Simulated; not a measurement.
Given this structure, the end point of a relaxation with DFT PBE, scalar-relativistic, plane waves, PAW; the starting structure was generated, so it need not be a known form of this composition, written in its standard cell:

```
Co
1.0
     2.49043    0.00000    0.00000
    -1.24522    2.15678    0.00000
     0.00000    0.00000   14.16555
Co
7
Direct
  0.33333 0.66667 0.92866
  0.66667 0.33333 0.07134
  0.33333 0.66667 0.21320
  0.66667 0.33333 0.35639
  0.00000 0.00000 0.50000
  0.33333 0.66667 0.64361
  0.66667 0.33333 0.78680
```

Question: What does the kinematic electron diffraction pattern along [100] look like at 300 kV (B = 0.3 Å²)?

Answer: The spots form a rectangular net whose two shortest vectors correspond to d = 14.17 Å and 2.16 Å, 90.0° apart. They are 0 0 1 (itself too weak to see) and 0 1 0. The pattern has symmetry 2. Reflections such as 0 0 1, 0 0 2, 0 0 3 are allowed by the space group alone, but for these atoms absent or too weak to see.

Strongest reflections with d > 0.86 Å, one of each family (|F|² from tabulated Gaussian fits of the electron scattering factors, times a small damping for the curvature of the Ewald sphere):

```json
{"hkl": "0 0 7", "d (Å)": "2.024", "I (strongest = 100)": "100"}
{"hkl": "0 1 3", "d (Å)": "1.962", "I (strongest = 100)": "53"}
{"hkl": "0 1 -4", "d (Å)": "1.842", "I (strongest = 100)": "49"}
{"hkl": "0 0 14", "d (Å)": "1.012", "I (strongest = 100)": "21"}
{"hkl": "0 1 10", "d (Å)": "1.184", "I (strongest = 100)": "17"}
{"hkl": "0 1 -11", "d (Å)": "1.106", "I (strongest = 100)": "16"}
```

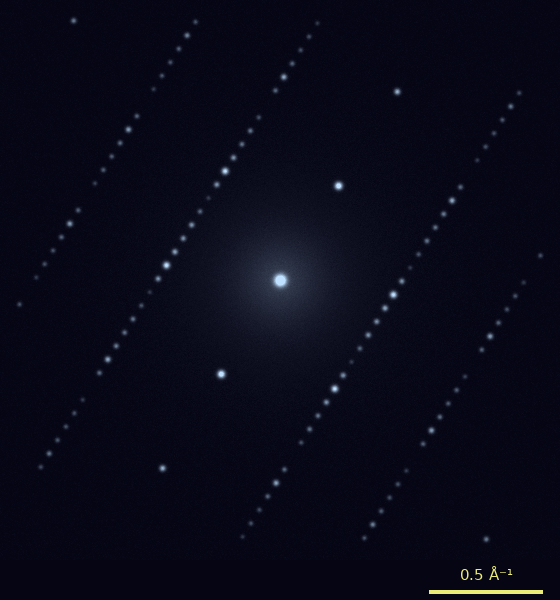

Calculated pattern, seen from the source side with [100] pointing towards the source.

Cost: the PBE cell relaxation behind this (7 atoms in its input) took 7.7 min (wall time) on 2 threads of Arm Neoverse N1, with a peak memory of 1.1 GiB. Command: `dft run input.yaml --threads 2 --pin off --max-ram 4096MiB --backend cpu --events-out ev --progress --plain --runs-dir out`. The host was shared, so the time is rough. The program was a development build.
